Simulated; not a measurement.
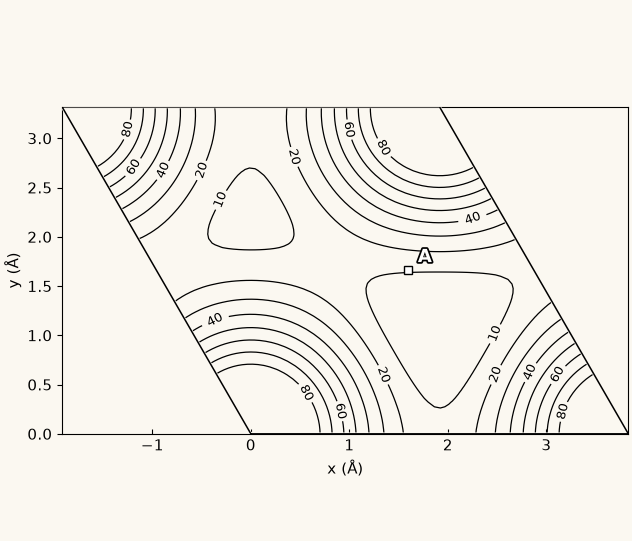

CO on a two-dimensional sheet of Te₂Pt of the 1H type (12 atoms of substrate and one adsorbate in a 2 × 2 cell). CO (O end down) is moved over the surface cell at a fixed height above a rigid substrate; the origin of the map has the adsorbate above Te5; the height is held at 3.10 Å. Places are given modulo a cell vector. The map is drawn in real space over the plane of the surface. The grid has 6 × 6 points; 10 points were computed and 26 follow by symmetry. Places are given in fractions of the 1 × 1 surface cell. Energies are in meV, from the lowest grid point. At a fixed height the lowest place need not be the adsorption site. All numbers below come from DFT PBE+D3(BJ), scalar-relativistic, plane waves, PAW. Settings: cutoff 420 eV, k-mesh 6×6×1, gaussian smearing 0.1 eV, no spin polarisation.

In the figure: contour lines labelled in meV (none above 80), the outline of one cell of the plane, the point A. Between grid points the surface is interpolated.

Q: Which way does the force act at A, and how strong is it?

A: A, at (4/6, 3/6) of the cell vectors, is not a stationary point. The computed force is 0.036 eV/Å in the plane, pointing down in the picture (components 0.001 and −0.036 eV/Å).

PAW datasets: the set soft_1.

A run of the calculation behind this (14 atoms in its input) took 20 min of wall time on 2 threads of Arm Neoverse V1. Launch command: `dft run input.yaml --threads 2 --pin off --max-ram 6144MiB --backend cpu --events-out ev --progress --plain --runs-dir out`. The host was shared with other jobs. The program was a development build.
